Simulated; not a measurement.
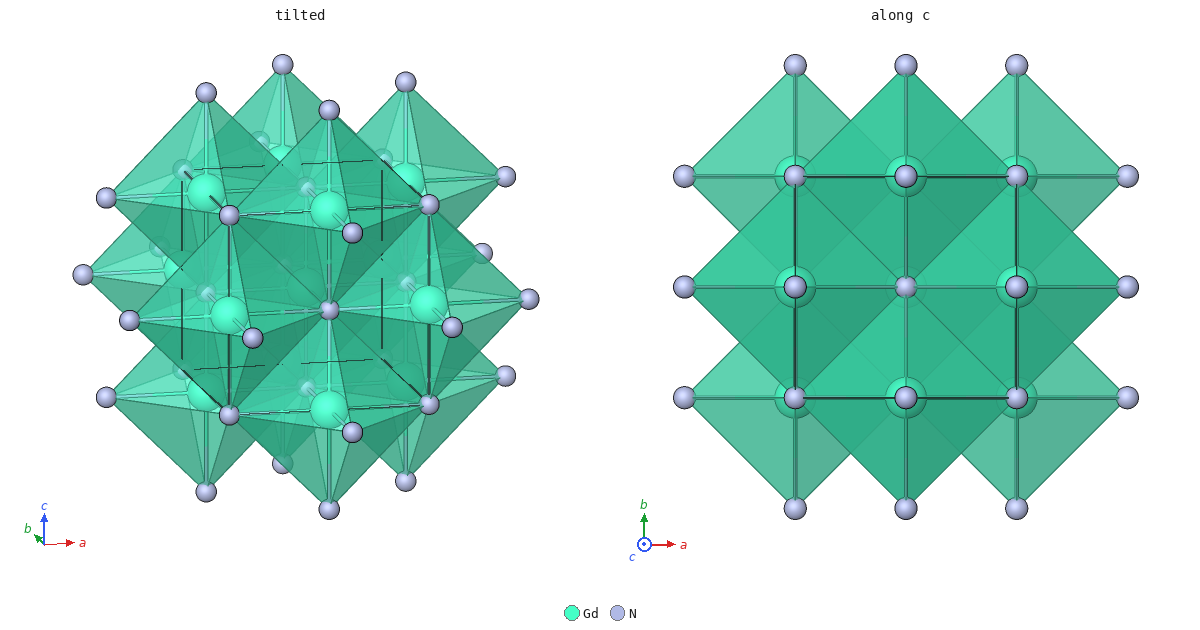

A polyhedral picture of a crystal structure, seen slightly off an axis and along the c axis. Thin lines show the conventional unit cell, with boundary atoms drawn in all their periodic places. A few atoms beyond the faces are included.

GdN, rock salt (NaCl type), space group Fm-3m (No. 225), a = 4.986 Å, b = 4.986 Å, c = 4.986 Å, α = 90.00°, β = 90.00°, γ = 90.00°. Its origin is a structure type known for this compound. Earlier steps of the study may have refined or changed the cell and positions. It went into a calculation with the program.

This one geometry was computed with an electronic-structure code (DFT, plane waves, PAW) at five levels of theory: LDA, PBE, PBE with spin-orbit coupling, r2SCAN and PBEsol.

Which level gives the highest pressure at this volume, and what does that say about its equilibrium volume?

Highest: PBE (-0.1 GPa) and PBE with spin-orbit coupling (-0.4 GPa), which points to the largest equilibrium volume. Lowest, with the smallest volume: LDA (-9.5 GPa). Levels within 0.5 GPa of each other can't be told apart.

How does the band gap change with the level of theory?

All levels give a metal.

Collect the results in a table.

| level | cutoff (eV) | k-mesh of the run's cell | gap (eV) | pressure (GPa) | absolute moment (μB/atom) |
| --- | --- | --- | --- | --- | --- |
| LDA | 420 | 12×12×12 | metal | -9.5 | 3.58 |
| PBE | 420 | 12×12×12 | metal | -0.1 | 3.60 |
| PBE with spin-orbit coupling | 420 | 12×12×12 | metal | -0.4 | 3.57 |
| r2SCAN | 500 | 12×12×12 | metal | -1.1 | 3.64 |
| PBEsol | 420 | 12×12×12 | metal | -5.6 | 3.60 |

Gaps are taken on the k-mesh, the band path or extra points of each run.

Time and hardware: 5 timed runs behind this (inputs of 2 atoms) took 4.3 to 55 s of wall time each (median 11 s), on 2 threads of Intel Xeon Platinum 8259CL (Skylake/Cascade Lake). Among them: PBEsol single point, 4.3 s; LDA single point, 4.9 s; r2SCAN single point, 11 s; PBE single point with spin-orbit coupling, 55 s. Each time covers all that its run computed. The hosts were shared, so the times are rough. The program was a development build.
